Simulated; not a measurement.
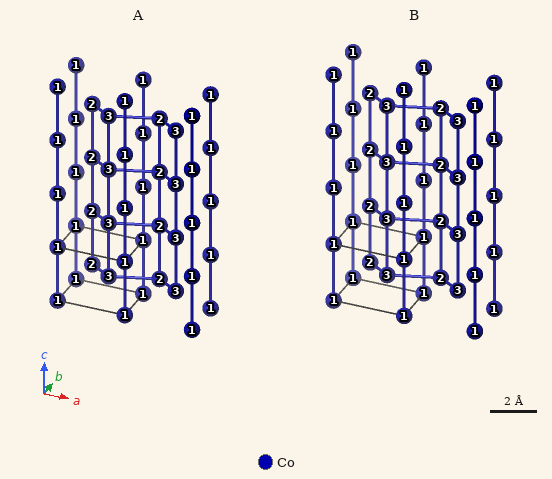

Two geometries of crystalline Co (built on the omega_191 type) (coarse preliminary run), drawn at one scale. One is the start of a relaxation, the other its converged end. The picture is a ball-and-stick view of the cell of the calculation, repeated 2 × 1 × 4 with one cell outlined, seen slightly off an axis.

These are results of DFT r2SCAN, scalar-relativistic, plane waves, PAW, not measurements. (plane-wave cutoff 500 eV; k-point mesh 6 × 6 × 6; occupations gaussian; smearing width 0.1 eV; collinear spin; cell and atoms relaxed; force threshold 0.04 eV/Å; at most 70 steps)

**Which one is relaxed?**

Structure A is the relaxed one. Case: omega type (P6/mmm, No. 191). After 4 accepted moves (6 points after the start) the energy has fallen by 159 meV per atom. All forces vanish by symmetry, so only the cell relaxes. Pressure: −24.51 GPa at the start and −0.04 GPa at the end. The SCF was repeated twice at an unchanged geometry on a basis and grid sized afresh for the cell, which shifted the energy by 0.9 meV per atom at most. The atoms keep their places relative to the cell (all moves are under 0.005 Å). Cell: a = b 4.144 → 3.943 Å (−4.8 %), c 2.541 → 2.406 Å (−5.3 %). Volume −14.2 %. Near-neighbour distances that change, for instance: Co1–Co1 2.541 → 2.406 Å, Co2–Co3 2.393 → 2.277 Å. The space group stays P6/mmm (No. 191). The run took of the order of 120 core-seconds on a shared host.

Limits of the set-up: the k-point mesh may be coarse for a cell with partly filled bands.
